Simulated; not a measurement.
# Single-point calculation of GeSi

GeSi (P6₃/mmc, 4 atoms in the cell), computed with DFT, PBE, plane waves, PAW, no spin polarisation.

The structure was built on a prototype by a generator. Some settings of this run were made unusual or wrong on purpose. The geometry comes from this level: r2SCAN. Figures and captions count atoms from 1; the log counts them from 0 in places.

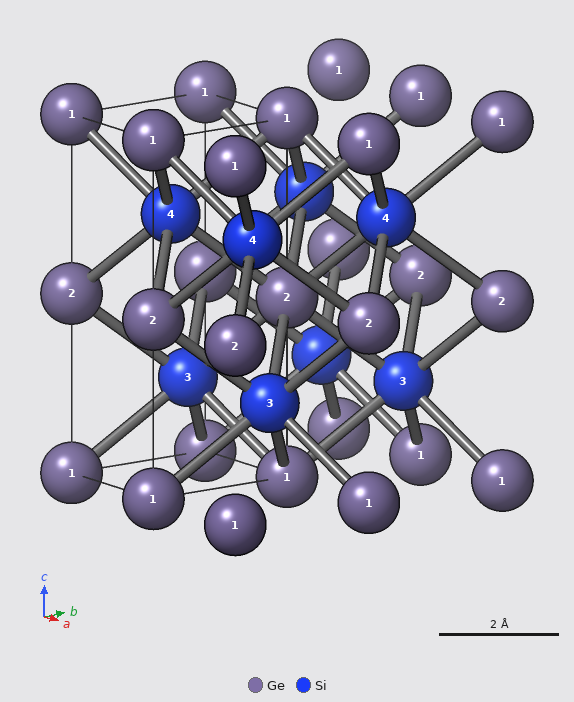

Figure 1. The structure (ball-and-stick view of the cell of the calculation, repeated 2 × 2 × 1, seen slightly off an axis; atoms are numbered from 1 in the order of the input). Near neighbours in the crystal (not all of them lie inside the picture): Ge has 6 Si at 2.62 Å; Si has 6 Ge at 2.62 Å.

**Input file**
```yaml
crystal:
  lattice:
    - [3.6862437509, 0.0, 0.0]
    - [-1.8431218755, 3.1923807328, 0.0]
    - [0.0, 0.0, 6.1306785931]
  atoms:
    - { symbol: Ge, position: [0.0, 0.0, 0.0] }
    - { symbol: Ge, position: [0.0, 0.0, 0.5] }
    - { symbol: Si, position: [0.3333333333, 0.6666666667, 0.25] }
    - { symbol: Si, position: [0.6666666667, 0.3333333333, 0.75] }
kpoints:
  mp_grid: { grid: [6, 6, 4] }
hamiltonian:
  xc: pbe
scf:
  occupations: { method: fermi_dirac, width: 0.02 }
  n_extra_bands: 5
  max_iter: 69
output:
  forces: true
  stress: true
  eigenvalues: true
basis:
  ecutwfc: 160
```

Run on 4 threads of an Arm (aarch64) CPU, shared host.

Run as:
```bash
dft run input.yaml --threads 4 --pin off --max-ram 3686MiB --backend cpu --events-out ev --progress --plain --runs-dir out
```

**The program's output**
```
Warning: basis.ecutwfc = 160 eV is below the records' recommended 420 eV, and the density's cutoff is lower with it unless basis.ecutrho_ratio is high enough to keep the records' density cutoff: compare with a run at a higher cutoff
scf.n_extra_bands = 5 over 18 filled bands (N_el = 36.0): the run solves 23 bands
Engine: dft, aarch64-unknown-linux-gnu
Pseudopotentials: kind: paw
Pseudopotential: Ge, paw, valence charge 14, recommended cutoff 420 eV (normal), Ge.paw
Pseudopotential: Si, paw, valence charge 4, recommended cutoff 420 eV (normal), Si.paw
Functional definition: PBE
  parameter kappa = 0.804
  parameter beta = 0.06672455060314922
  exchange = pbe_x(kappa = kappa, mu = beta*pi^2/3)
  correlation = pbe_c(beta = beta)
Crystal: 4 atoms, lattice volume = 72.145 Å³
Basis set: ecut = 160 eV, 337 PW (Γ), exchange–correlation on 32×32×54 points (8 copies of the dense FFT grid, shifted against one another)
Bands: 23, of which v1, the nominal top of the filled ones, is band 18 counted from 1 (17 counted from 0)
Symmetry: 24 space group operations
Space group: P63/mmc (ITA 194), of the structure as read, at distance tolerance 4.2e-5 Å
k-points: 21 of 144
Non-local potential: Ge, projectors of the file, l = 0: 2, l = 1: 2, l = 2: 3, l = 3: 1
Non-local potential: Si, projectors of the file, l = 0: 2, l = 1: 2, l = 2: 2
PAW form: soft (Blöchl's): semilocal exchange-correlation on the pseudo side does not see the compensation charge
PAW one-centre angular grid: Ge, 590 points (default); XC on 64 Gauss nodes
PAW one-centre angular grid: Si, 110 points (default); XC on 64 Gauss nodes
Initial density: superposition of atomic densities (neutral atoms: chi_scale 0, normalization atom), corrected by the library's trained network
Initial wavefunctions: pseudopotential atomic-orbital guess
Functional: x = pbe(κ = 0.804, μ = 0.2195149727645171), c = pbe(β = 0.06672455060314922)
SCF iter   1: F=—  HF=-9811.806892 eV  |F-HF|=—  |Δ(HF+E_count)|=         —  Δρ=1.32e-1  dr2=5.31e0  ethr=1.77e-3  ⟨swp⟩=6.4  Hψ=2104  notcnv=0
preconditioner: auto → LDOS  [insulator: Δε(μ)=0.173 eV  Ē_g=17.746 eV  σ=0.020 eV  W_gap=0.68  n_scr=22 (ndim 8)  ℏωp=26.2 eV  f_vac=0.030  D(μ)=0.98/eV (n_scr^D=2)  ε∞_Penn≈3.2  β→1.0]
SCF iter   2: F=—  HF=-9798.191610 eV  |F-HF|=—  |Δ(HF+E_count)|=    1.36e1  Δρ=9.96e-2  dr2=7.44e0  ethr=1.77e-3  ⟨swp⟩=4.5  Hψ=1865  notcnv=0  defer=14
SCF iter   3: F=—  HF=-9792.822763 eV  |F-HF|=—  |Δ(HF+E_count)|=    5.37e0  Δρ=1.31e-2  dr2=1.53e-1  ethr=1.77e-3  ⟨swp⟩=3.3  Hψ=1229  notcnv=0  defer=14
SCF iter   4: F=—  HF=-9792.777766 eV  |F-HF|=—  |Δ(HF+E_count)|=   4.50e-2  Δρ=2.43e-3  dr2=4.89e-3  ethr=4.25e-4  ⟨swp⟩=2.0  Hψ=775  notcnv=0  defer=15
SCF iter   5: F=—  HF=-9792.776364 eV  |F-HF|=—  |Δ(HF+E_count)|=   1.40e-3  Δρ=2.03e-4  dr2=4.86e-5  ethr=1.36e-5  ⟨swp⟩=2.0  Hψ=709  notcnv=0  defer=15
SCF iter   6: F=—  HF=-9792.776413 eV  |F-HF|=—  |Δ(HF+E_count)|=   4.87e-5  Δρ=2.08e-5  dr2=4.72e-7  ethr=1.35e-7  ⟨swp⟩=2.0  Hψ=622  notcnv=0  defer=15
SCF iter   7: F=-9792.776413 eV  HF=-9792.776413 eV  |F-HF|=9.46e-10  |Δ(HF+E_count)|=   8.44e-8  Δρ=4.08e-6  dr2=9.61e-9  ethr=2.78e-10  ⟨swp⟩=7.1  Hψ=2045  notcnv=0
SCF 1 converged in 7 iterations: F = -9792.776413 eV  dr2 = 9.61e-9
  greatest PAW one-centre occupation: 1.000 electrons in one spin orbital (limit 2), on the Ge atom at site 0 (counted from 0), in its partial waves of l = 2
```

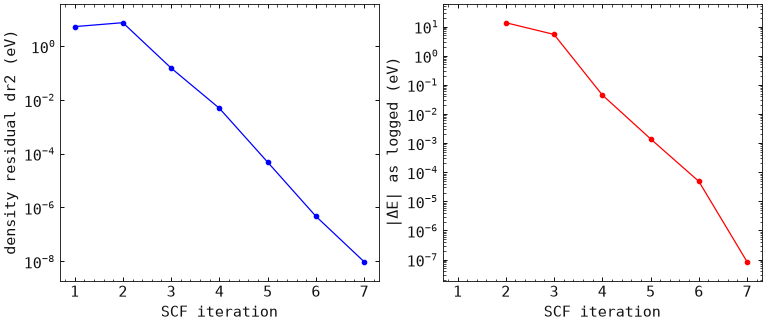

Figure 2. Convergence of the self-consistent field: density residual dr2 and size of the energy change against the SCF iteration. The residual falls almost steadily, with no more than small rises.

```
SCF converged after 7 iterations
Free energy (F): -9792.776413 eV
Harris-Foulkes:  -9792.776413 eV  (|F-HF|=9.46e-10)
Internal energy: -9792.774869 eV  (E = F + TS)
E sigma→0 (E₀):  -9792.775641 eV
Entropy (-TS):   -0.001544 eV (-0.386 meV/atom)
Fermi energy:    9.334317 eV
--- Per-component energies (eV) ---
  E_band       = -415.846046
  E_kinetic    = 374.816833
  E_local      = -4878.643781  (includes V_loc(G=0)·N_el)
  E_nonlocal   = 1015.179185
  E_hartree    = 2130.275285
  E_xc         = -273.476854
  E_vxc        = -237.266971  (∫ρ·V_xc dr)
  E_paw        = -5189.841474  (= ΣΔE_a)
  E_vpaw       = -950.717912  (= ΣTr[D̂ρ^β])
  E_aug_tail   = 0.235338  (compensation charges beyond the density's cutoff)
  E_ewald      = -2971.319400
  E_smearing   = -0.001544  (= −TS)
  E_closure    = -0.000000  (closes the sum)
  Σ components = -9792.776413   (vs F -9792.776413, Δ=0.00e0)
--- Forces (eV/Å), atoms counted from 1 ---
  atom   1  Ge     0.00000000    -0.00000000     0.00000000
  atom   2  Ge     0.00000000    -0.00000000     0.00000000
  atom   3  Si     0.00000000     0.00000000     0.00000000
  atom   4  Si     0.00000000     0.00000000     0.00000000
  max |Σ_I F_I| component: 1.11e-16 eV/Å
--- Stress (GPa, compression-positive) ---
       -9.490092      -0.000000       0.000000
        0.000000      -9.490092       0.000000
        0.000000       0.000000       0.139889
  P = ⅓ Tr σ = -6.2801 GPa (-62.801 kbar)
--- Band table (eV; the first three rows and the last of 21) ---
  k-point 0: bands = ["-25.1871", "-25.1051", "-25.1051", "-24.5718", "-23.8935", "-23.8935", "-23.5852", "-23.5852", "-23.1015", "-23.1015", "-3.9519", "-0.5308", "0.3455", "8.8167", "8.8167", "9.2148", "9.8514", "10.8952", "10.8952", "11.9099", "11.9099", "12.4342", "13.9406"]
  k-point 1: bands = ["-24.5248", "-24.5248", "-24.3746", "-24.3746", "-24.2275", "-24.2275", "-24.1371", "-23.8233", "-23.7803", "-23.7803", "-3.7135", "-1.8128", "2.0781", "7.2495", "9.0221", "9.0221", "10.4226", "10.4227", "10.5111", "11.9491", "12.1206", "12.1206", "13.6613"]
  k-point 2: bands = ["-24.3717", "-24.3717", "-24.3717", "-24.3717", "-24.2418", "-24.2418", "-24.2418", "-24.2418", "-23.4588", "-23.4588", "-2.9929", "-2.9929", "4.5744", "4.5744", "9.6106", "9.6106", "9.6106", "9.6106", "11.1536", "11.1536", "12.7379", "12.7379", "12.7379"]
  k-point 20: bands = ["-24.3825", "-24.3825", "-24.1946", "-24.1946", "-24.1929", "-24.1929", "-23.9349", "-23.9349", "-23.9326", "-23.9326", "0.0561", "0.0561", "1.7744", "1.7744", "4.3005", "4.3005", "8.1964", "8.1964", "10.2782", "10.2782", "11.2420", "11.2420", "16.2567"]
```

**Outcome**

```csv
quantity,value
outcome,converged
space group (tolerance 0.01 Å),P6₃/mmc (194)
electrons treated,36
free energy,−9792.7764 eV
Fermi energy,9.334 eV
band gap,none (metallic)
pressure,−6.28 GPa
largest force (length of the vector),under 0.001 eV/Å
peak memory,0.28 GiB
```

Some settings of this run were drawn to be unusual or wrong. It converged; results that depend on the unusual settings are not reference values. Warnings of the run: the cutoff is below the recommended one.

The run behind this (4 atoms in its input) took 0.3 s of wall time on 4 threads (processor not recorded). The program was a development build.
